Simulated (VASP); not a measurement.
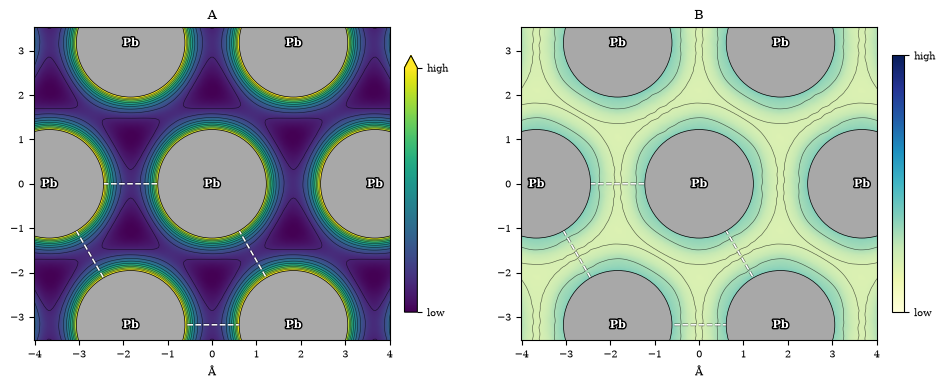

Pb: 2 fields on the (001) plane of the conventional cell, with unlabelled colour scales. Grey discs cover the atomic cores.

Space group P6₃/mmc; a generated structure, not necessarily the stable one; changed on purpose from its base cell (volume × 1.04).

The calculation used Kohn-Sham DFT of a periodic cell, RPBE, VASP PAW PBE potentials, recommended (VASP).

```yaml
crystal:
  lattice:
    - [3.66876, 0.00000, 0.00000]
    - [-1.83438, 3.17724, 0.00000]
    - [0.00000, 0.00000, 11.85288]
  atoms:
    - { symbol: Pb, position: [0.00000, 0.00000, 0.00000] }
    - { symbol: Pb, position: [0.00000, 0.00000, 0.50000] }
    - { symbol: Pb, position: [0.33333, 0.66667, 0.25000] }
    - { symbol: Pb, position: [0.66667, 0.33333, 0.75000] }
```

Question: Which field does each panel show? The fields are: electron localisation function and valence pseudo-density.

Answer: Panel A: valence pseudo-density. Panel B: electron localisation function. From the grid: Pb–Pb (3.67 Å): ρ is about 0.09 e/Å³ halfway; the ELF is about 0.20 at the midpoint: no shared electron pair shows on this line.

Run time: the RPBE single point behind this (4 atoms in its input) took 2.6 min of wall time on one MPI rank of Intel Xeon Platinum 8488C (Sapphire Rapids). The command was `mpirun -np 1 vasp_std > vasp.out`. The host was shared with other jobs, which can slow a run.
